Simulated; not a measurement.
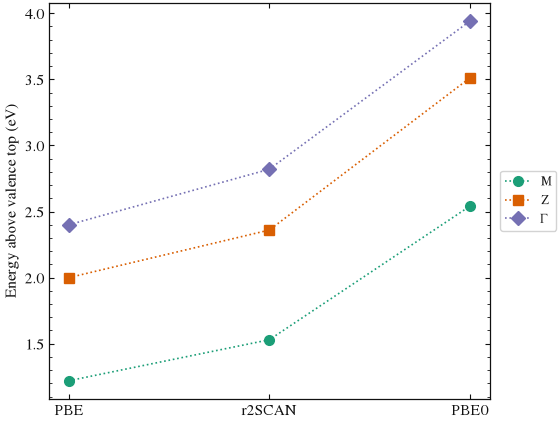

Lowest conduction level at each named k point, counted from the valence-band top at Γ, by several methods on one cell of PbO, space group P4/nmm (No. 129), 4 atoms in the cell, relaxed with r2SCAN+rVV10; a = 3.978 Å, c = 5.009 Å (tetragonal axes). All runs are without spin-orbit coupling and carry no moments. The cell is at 5 GPa in PBE.

```
method  program  M (eV)  Z (eV)  Γ (eV)
   PBE  unnamed    1.22    2.00    2.40
r2SCAN  unnamed    1.53    2.36    2.82
  PBE0  unnamed    2.54    3.51    3.94
```

Question: One method is left out: HSE06. Predict its row. It was run as: HSE06, built-in PAW set, 4×4×4 k mesh, 420 eV cutoff, fixed occupations.

Answer: HSE06 screens off the long-range part of PBE0's exact exchange, so it lies between PBE and PBE0, here 0.65 eV under PBE0 at M. HSE06 gives 1.89 eV at M, 2.83 eV at Z and 3.26 eV at Γ, which is +0.67 eV from PBE at M.

Question: Does HSE06 shift these levels rigidly from PBE?

Answer: The shifts are +0.67 eV at M, +0.83 eV at Z and +0.86 eV at Γ, and at points that aren't plotted +0.84 eV (X), +0.80 eV (R) and +0.76 eV (A): over the named points that both runs hold, a spread of 0.20 eV on a mean of 0.79 eV, so one shift describes them only roughly.

Question: How do the methods rank at M?

Answer: From low to high: PBE 1.22, r2SCAN 1.53, HSE06 1.89, PBE0 2.54 eV.

Settings. PBE: built-in PAW set, 6×6×6 k mesh, 420 eV cutoff, Fermi-Dirac smearing of 0.02 eV. r2SCAN: built-in PAW set, 6×6×6 k mesh, 500 eV cutoff, fixed occupations. PBE0: built-in PAW set, 4×4×4 k mesh, 420 eV cutoff, fixed occupations.

These are four of the 5 methods that were run on this cell. Spin-orbit coupling is left out, which matters for Pb. The usual form of PbO is litharge (tetragonal). r2SCAN, HSE06 and PBE0: the PAW data sets were made with another functional. HSE06 and PBE0: the k mesh is thin for exact exchange.

Wall-clock times with 4 atoms in the input: PBE band structure, 2.8 s on 2 threads; r2SCAN single point, 4.6 s on 2 threads; HSE06 single point, 15 s on one NVIDIA H100 GPU, with 2 threads; PBE0 single point, 16 s on one NVIDIA H100 GPU, with 2 threads. They ran on 2 threads of AMD EPYC 7R13 (Zen 3), plus one NVIDIA H100 GPU for 2 of the runs. The times give a sense of scale, and aren't a controlled comparison. The hosts were shared with other jobs. The program was a development build.
